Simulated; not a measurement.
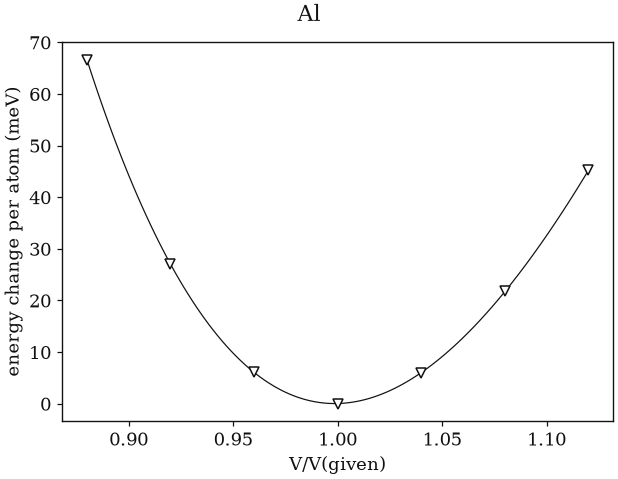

The plot gives the computed energy change per atom against V/V(given) for Al, space group Pm-3m (No. 221).

Cell as given: a = 2.682 Å, b = 2.682 Å, c = 2.682 Å, α = 90.00°, β = 90.00°, γ = 90.00°; 1 atom.

Computed with an electronic-structure code: plane-wave DFT, scalar-relativistic PAW made under PBE with cores redone for the functional, no dispersion; the given relaxed cell is scaled uniformly, energy at zero smearing counts from the unscaled cell, pressure at the given Fermi-Dirac smearing is positive in compression. Level: LDA, no spin polarisation.

| setting | value |
| --- | --- |
| wave cutoff | 420 eV |
| smearing width | 0.1 eV |
| k mesh | 13×13×13 |

V(given) is 19.30 Å³/atom.

This calculation gives: equilibrium volume 19.27 Å³/atom and bulk modulus 62.5 GPa.

Now the level changes from LDA to BLYP, each curve being scaled from that level's own relaxed cell. Predict the effect.

The equilibrium volume rises from 19.27 to 21.61 Å³/atom (+12 %) and the bulk modulus falls from 62.5 to 40.8 GPa (−35 %). As usual, the local density approximation binds more tightly than this gradient-corrected functional.

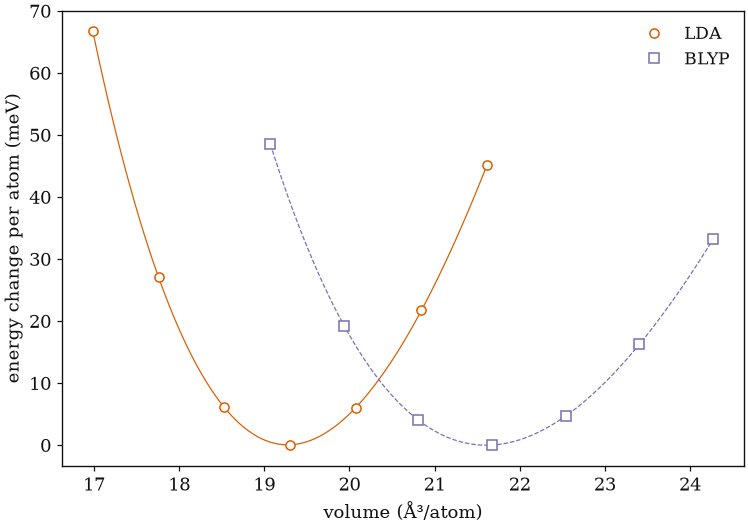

The two results together.

V0 and the bulk modulus come from third-order Birch–Murnaghan fits.

Cost: 14 timed runs behind this needed 0.38 to 0.71 s of wall time each (median 0.54 s), on 2 threads of Arm Neoverse V1 or Arm Neoverse V2. The hosts were shared, so the times are rough. The program was a development build.
